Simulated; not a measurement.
A series of calculations on PbS

**1. Relaxation**

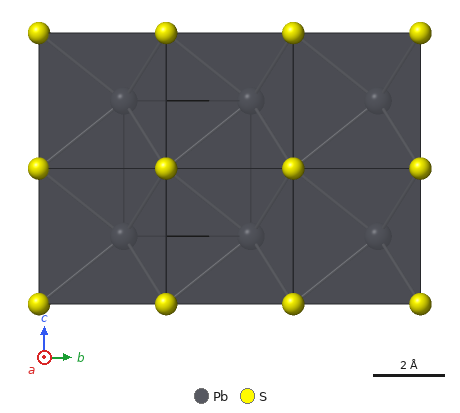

Crystalline PbS (built on the WC type), before the relaxation. The picture is a polyhedral view of the cell of the calculation, repeated 1 × 2 × 1 with one cell outlined, seen along the a axis.

Case: volume × 1.070.

These are results of DFT r2SCAN, scalar-relativistic, plane waves, PAW, not measurements.

Input file:
```yaml
crystal:
  lattice:
    - [4.1578606762, 0.0, 0.0]
    - [-2.0789303381, 3.600812971, 0.0]
    - [0.0, 0.0, 3.8382726278]
  atoms:
    - { symbol: Pb, position: [0.0, 0.0, 0.0] }
    - { symbol: S, position: [0.6666666667, 0.3333333333, 0.5] }
basis:
  ecutwfc: 500
  ecutrho_ratio: 4
kpoints:
  mp_grid: { grid: [10, 10, 10] }
hamiltonian:
  xc: r2scan
scf:
  occupations: { method: gaussian, width: 0.05 }
output:
  forces: true
  stress: true
  eigenvalues: true
relax:
  f_tol: 0.01
  max_steps: 40
  cell: { stress_tol: 0.1, fix: [volume] }
```

Launched with:
```bash
dft run input.yaml --threads 2 --pin off --max-ram 2662MiB --backend cpu --events-out ev --progress --plain --runs-dir out
```

> What does the optimiser find from here?

Over 1 accepted move (2 points after the start) the energy falls by 0.2 meV per cell of the calculation. All forces vanish by symmetry, so only the cell relaxes. Pressure: −3.09 GPa at the start and −3.01 GPa at the end. At 1 point the geometry stayed and the basis and grid were re-selected for the new cell (energy shift of less than 0.05 meV per cell of the calculation at most each time). No atom moves by more than 0.005 Å relative to the cell. The drawn cell changes at constant volume: a = b 4.158 → 4.167 Å (+0.2 %), c 3.838 → 3.821 Å (−0.5 %). The space group stays P-6m2 (No. 187). Cost: 24 s on 2 threads of Arm Neoverse V2, with other jobs on the host, peak memory 0.53 GiB.

Step by step:

```csv
step,"E − E(0), meV/atom","pressure, GPa",note
0,0.00,-3.09,
1,-0.11,-3.02,
2,-0.11,-3.01,"same geometry, new basis"
```

Final geometry:

```
CELL_PARAMETERS angstrom
4.16737 0.00000 0.00000
-2.08369 3.60905 0.00000
0.00000 0.00000 3.82077
ATOMIC_POSITIONS crystal
Pb 0.00000 0.00000 0.00000
S 0.66667 0.33333 0.50000
```

**2. Relaxation**

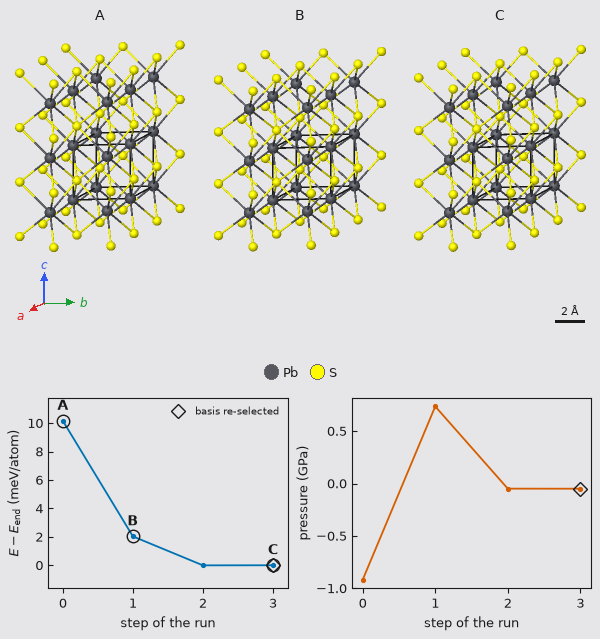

Frames of a relaxation of crystalline PbS (built on the WC type) (coarse preliminary run), marked on the history of the run. The picture is a ball-and-stick view of the cell of the calculation, repeated 2 × 1 × 2 with one cell outlined, seen slightly off an axis.

Level of theory: DFT PBE, scalar-relativistic, plane waves, PAW.

Input file:
```yaml
crystal:
  lattice:
    - [4.0214554848, 0.0, 0.0]
    - [-2.0107277424, 3.48268261, 0.0]
    - [0.0, 0.0, 3.9247413136]
  atoms:
    - { symbol: Pb, position: [0.0, 0.0, 0.0] }
    - { symbol: S, position: [0.6666666667, 0.3333333333, 0.5] }
basis:
  ecutwfc: 420
  ecutrho_ratio: 4
kpoints:
  mp_grid: { grid: [6, 6, 6] }
hamiltonian:
  xc: pbe
scf:
  occupations: { method: gaussian, width: 0.05 }
output:
  forces: true
  stress: true
  eigenvalues: true
relax:
  f_tol: 0.03
  max_steps: 60
  cell: { stress_tol: 0.3 }
```

Command:
```bash
dft run input.yaml --threads 2 --pin off --max-ram 2662MiB --backend cpu --events-out ev --progress --plain --runs-dir out
```

### What happens along the run?

The energy falls by 10.2 meV per atom in 2 accepted moves (3 points after the start). All forces vanish by symmetry, so only the cell relaxes. The pressure goes from −0.92 to −0.05 GPa. At 1 point the geometry stayed and the basis and grid were re-selected for the new cell (energy shift of less than 0.05 meV per atom at most each time). No atom moves by more than 0.005 Å relative to the cell. Cell: a = b 4.021 → 4.078 Å (+1.4 %), c 3.925 → 3.796 Å (−3.3 %). Volume −0.5 %. Near-neighbour distances that change, for instance: Pb1–S2 3.040 → 3.024 Å. Bond angles that change, for instance: Pb1–S2–Pb1 80.4° → 77.7°, S2–Pb1–S2 80.4° → 77.7°. The space group stays P-6m2 (No. 187). Energy changes below include the shifts from bases selected anew. From step 0 to 1: volume −1.6 %, energy −8.1 meV per atom. From step 1 to 3: volume +1.1 %, energy −2.0 meV per atom.

**3. A change**

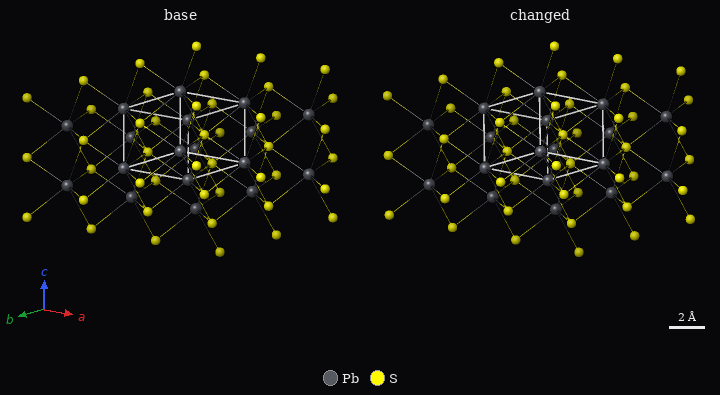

Left: solid PbS (built on the WC type). Right: the same structure after one change, at the same scale. A ball-and-stick model of the cell of the calculation, repeated 2 × 2 × 1 with one cell outlined, seen from a free direction.

All numbers below come from an electronic-structure code, DFT r2SCAN, scalar-relativistic, plane waves, PAW. (plane-wave cutoff 500 eV; k-point mesh 10 × 10 × 10; occupations gaussian; smearing width 0.05 eV; no spin polarisation)

### What was changed?

The cell is strained by +0.7 % along [1 −1 −3], −0.1 % roughly along [2 3 0], −2.5 % along [2 −1 2] (volume −1.9 %) and atoms are displaced by 0.05 Å relative to the cell: Pb 0.05 Å along [2 1 0], S 0.05 Å along [−2 −1 0]. No relaxation follows.

### And its effect?

Energy change: +7.2 meV per atom. Pressure: −0.1 GPa before, 1.1 GPa after. The principal stresses (compression positive) are 1.8 GPa roughly along [1 0 1], 1.1 GPa roughly along [1 2 0], 0.5 GPa along [2 0 −3]. The largest forces, 0.18 eV/Å, act on Pb and S; on the S atom it points roughly along [2 1 0]. The forces mostly point back along the displacements (cosine −0.97). Near-neighbour distances before and after: Pb–S 3.007 → 2.898 to 3.060 Å. The space group (tolerance 0.01 Å) goes from P-6m2 (No. 187) to P1 (No. 1).
